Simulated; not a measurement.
System: CsI, space group Pm-3m (No. 221) (cell built by us, not taken from a database).

Starting cell:
```yaml
crystal:
  lattice:
    - [4.66590, 0.00000, 0.00000]
    - [0.00000, 4.66590, 0.00000]
    - [0.00000, 0.00000, 4.66590]
  atoms:
    - { symbol: Cs, position: [0.00000, 0.00000, 0.00000] }
    - { symbol: I, position: [0.50000, 0.50000, 0.50000] }
```

How it was computed, with an electronic-structure code: harmonic phonon frequencies at the irreducible points of a q mesh with atoms at rest in the given cell, q in fractions of the reciprocal cell vectors, no long-range term at q = 0, imaginary frequencies are negative, the first points where there are many; plane waves with PAW datasets. Level: PBE, no spin polarisation.

wave cutoff 420 eV; k mesh 6×6×6; occupations fixed; pressure 0 GPa; phonon method linear response; q mesh 2×2×2.

Describe the result: the phonon frequencies at several wave vectors (in fractions of the reciprocal vectors of the given cell).

No frequency is imaginary, so the structure is stable to these displacements at the wave vectors computed. The highest mode among the wave vectors computed lies at 63.7 cm⁻¹, at (0 0 −0.5) (at the zone centre itself the field of polar modes is left out).

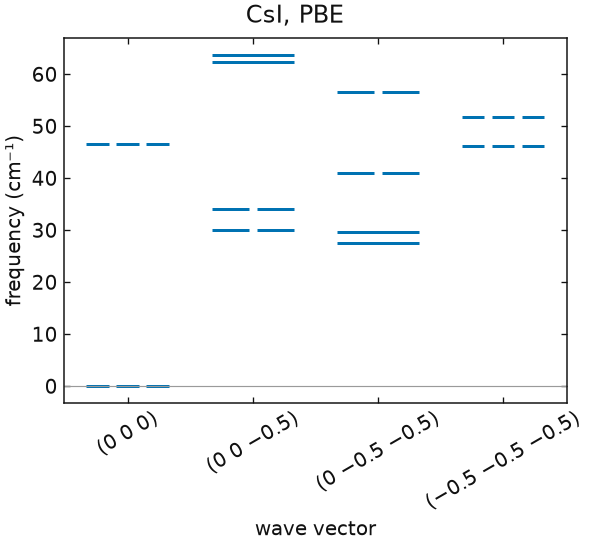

Imaginary frequencies are drawn as negative.

Time and hardware: the PBE phonon run behind this took 2.1 min on one thread of Arm Neoverse V1, with a peak memory of 0.64 GiB. The command was `dft run input.yaml --threads 1 --pin off --max-ram 2560MiB --backend cpu --events-out ev --progress --plain --runs-dir out`. The host was shared, and the program was a development build.
